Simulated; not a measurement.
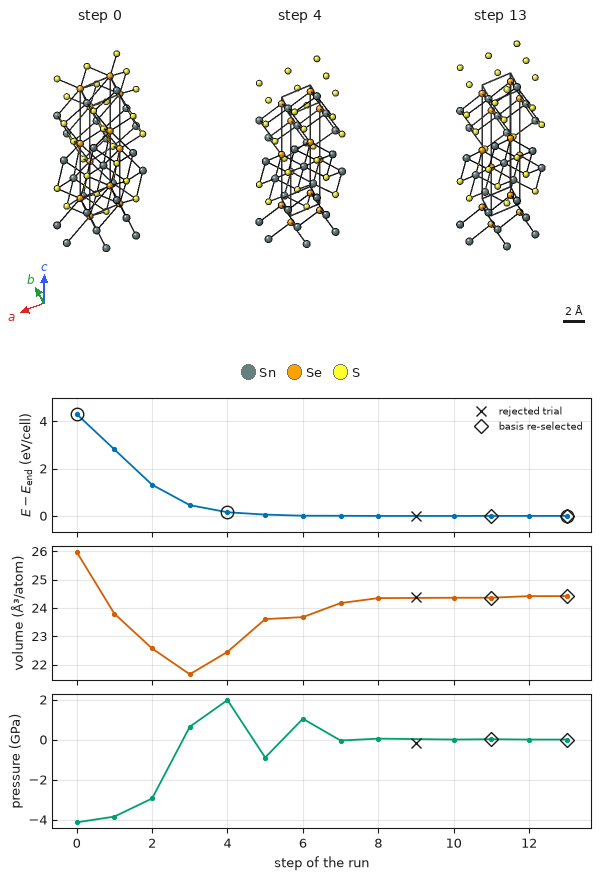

Frames of a relaxation of crystalline SnSeS (built on the NaSnP-186 type type), marked on the history of the run. Style: ball-and-stick. Shown: the cell of the calculation, from a free direction.

Level of theory: DFT, PBEsol, plane waves, PAW. Set-up: plane-wave cutoff 420 eV; k-point mesh 6 × 6 × 2; occupations fermi dirac; smearing width 0.03 eV; no spin polarisation; cell and atoms relaxed; force threshold 0.01 eV/Å; at most 120 steps.

> What happens along the run?

After 10 accepted moves (13 points after the start) the energy has fallen by 4.301 eV per cell of the calculation. The largest force component goes from 1.4 to 0.001 eV/Å. Pressure: −4.13 GPa at the start and 0.01 GPa at the end. The line search rejected the trial step at point 9 of the run, counted from 0. At 2 points the geometry stayed and the basis and grid were re-selected for the new cell (energy shift of 1.7 meV per cell of the calculation at most each time). The largest moves relative to the cell, 0.91 Å, are those of Se atoms. By element the largest moves are Se 0.91 Å, S 0.72 Å, Sn 0.19 Å. Cell: a = b 3.926 → 3.739 Å (−4.8 %), c 11.673 → 12.102 Å (+3.7 %). Volume −6.0 %. Some distances before and after: S–Se 2.621 → 3.691 Å, Se–Sn 3.448 → 2.687 Å, S–Sn 2.973 → 2.604 Å. Near contacts open: S–Se (2.62 → 3.69 Å). Among the angles between lasting bonds that change: Sn–S–Sn 82.7° → 91.8°, S–Sn–S 82.7° → 91.8°. The space group stays P6_3mc (No. 186). Energy changes below include the shifts from bases selected anew. From step 0 to 4: Se atoms move most (0.70 Å), volume −13.6 %, energy −4.147 eV per cell of the calculation. From step 4 to 13: S atoms move most (0.13 Å), volume +8.8 %, energy −0.155 eV per cell of the calculation.

```
step  E − E(0), meV/atom  largest force component, eV/Å  pressure, GPa  volume, Å³/atom                      note
   0                0.00                         1.3892          -4.13           25.975                          
   1             -248.99                         2.1476          -3.84           23.798                          
   2             -497.42                         1.7830          -2.94           22.570                          
   3             -641.04                         0.8906           0.65           21.659                          
   4             -691.16                         0.3960           1.98           22.448                          
   5             -707.68                         0.1489          -0.89           23.605                          
   6             -715.59                         0.1261           1.05           23.676                          
   7             -715.97                         0.3133          -0.04           24.172                          
   8             -717.15                         0.0239           0.05           24.347                          
   9             -717.10                         0.0536          -0.17           24.385                  rejected
  10             -717.18                         0.0009           0.01           24.360                          
  11             -716.90                         0.0016           0.02           24.360  same geometry, new basis
  12             -716.90                         0.0010           0.01           24.417                          
  13             -716.91                         0.0010           0.01           24.417  same geometry, new basis
```

Run time: the PBEsol relaxation behind this (6 atoms in its input) took 48 s (wall time) on 2 threads of Intel Xeon Platinum 8488C (Sapphire Rapids), with a peak memory of 0.49 GiB. Launch command: `dft run input.yaml --threads 2 --pin off --max-ram 2211MiB --backend cpu --events-out ev --progress --plain --runs-dir out`. The host was shared, so the time is rough. The program was a development build.
